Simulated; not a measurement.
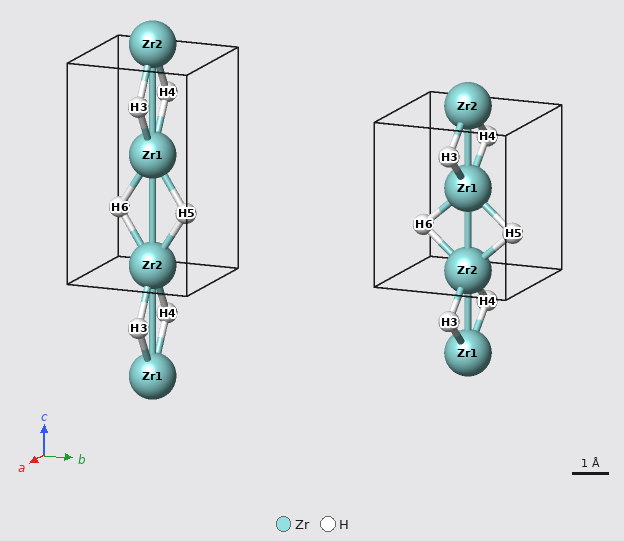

Two geometries of solid ZrH₂ (a generated structure, set up in P4_2mc) (coarse preliminary run), drawn at one scale. One is the start of a relaxation, the other its converged end. The picture is a ball-and-stick view of the cell of the calculation, seen slightly off an axis.

All numbers below come from an electronic-structure code, DFT PBE, scalar-relativistic, plane waves, PAW. Settings: plane-wave cutoff 420 eV; k-point mesh 4 × 4 × 4; occupations gaussian; smearing width 0.1 eV; no spin polarisation; cell and atoms relaxed; force threshold 0.04 eV/Å; at most 70 steps.

Q: Which one is relaxed?

A: The left one is the relaxed one. The energy falls by 475 meV per atom in 9 accepted moves (11 points after the start). Largest force component: 0.91 eV/Å at the start, 0.0072 eV/Å at the end. The pressure goes from 22.75 to 0.04 GPa. At 2 points the geometry stayed and the basis and grid were re-selected for the new cell (energy shift of 19.1 meV per atom at most each time). The largest moves relative to the cell, 0.23 Å, are those of H3, H4, H5 and H6. H4 goes along +a. By element the largest moves are H 0.23 Å, Zr 0.01 Å. The volume changes by +11.3 %, with a = b 4.059 → 3.696 Å (−9.0 %), c 4.810 → 6.460 Å (+34.3 %). Some distances before and after: Zr1–Zr2 2.405 → 3.230 Å, Zr1–H5 1.821 → 1.913 Å, Zr1–H3 1.837 → 1.913 Å. Bond angles that change, for instance: H5–Zr1–H6 98.4° → 64.8°, Zr1–H3–Zr2 82.2° → 115.2°, H3–Zr1–H4 97.2° → 64.8°. Within 0.06 Å the space group is P4_2/mmc at the start and P4_2/mmc at the end; at a tighter tolerance it can be lower. Cost: 40 s on 1 thread of Intel(R) Xeon(R) Platinum 8259CL CPU @ 2.50GHz (Skylake/Cascade Lake), with other jobs on the host, peak memory 0.36 GiB.

Limits of the set-up: the k-point mesh may be coarse for a cell with partly filled bands.
